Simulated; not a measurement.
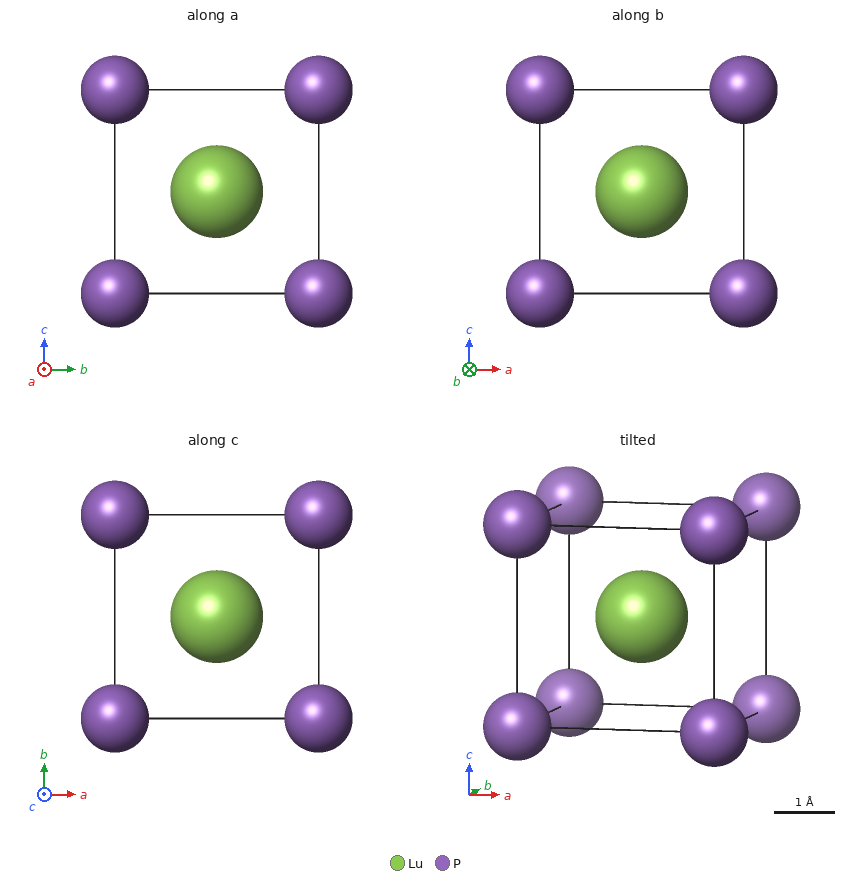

A spheres-only rendering, viewed along the a axis, along the b axis, along the c axis and slightly off an axis. One conventional unit cell is framed, with atoms on its boundary repeated.

Lattice parameters: a = 3.4000 Å, b = 3.4000 Å, c = 3.4000 Å, α = 90.000°, β = 90.000°, γ = 90.000°.

> Reconstruct the structure as a CIF in P1 with every atom of the cell.

```cif
data_structure
_symmetry_space_group_name_H-M 'P 1'
_symmetry_Int_Tables_number 1
_cell_length_a 3.4000
_cell_length_b 3.4000
_cell_length_c 3.4000
_cell_angle_alpha 90.000
_cell_angle_beta 90.000
_cell_angle_gamma 90.000
_cell_volume 39.31
loop_
_atom_site_label
_atom_site_type_symbol
_atom_site_fract_x
_atom_site_fract_y
_atom_site_fract_z
_atom_site_occupancy
Lu1 Lu 0.5000 0.5000 0.5000 1
P1 P 0.0000 0.0000 0.0000 1
```

The initial geometry was a structure type filled with these elements by a generator (whether the compound takes this form wasn't checked). Earlier steps of the study may have refined or changed the cell and positions. An electronic-structure calculation with the program was run on it.

Time and hardware: the PBE single point behind this (8 atoms in its input) took 22 s (wall time) on one thread of Arm Neoverse V1, with a peak memory of 0.5 GiB. Command: `dft run input.yaml --threads 1 --pin off --max-ram 2560MiB --backend cpu --events-out ev --progress --plain --runs-dir out`. The host was shared with other jobs. The program was a development build.
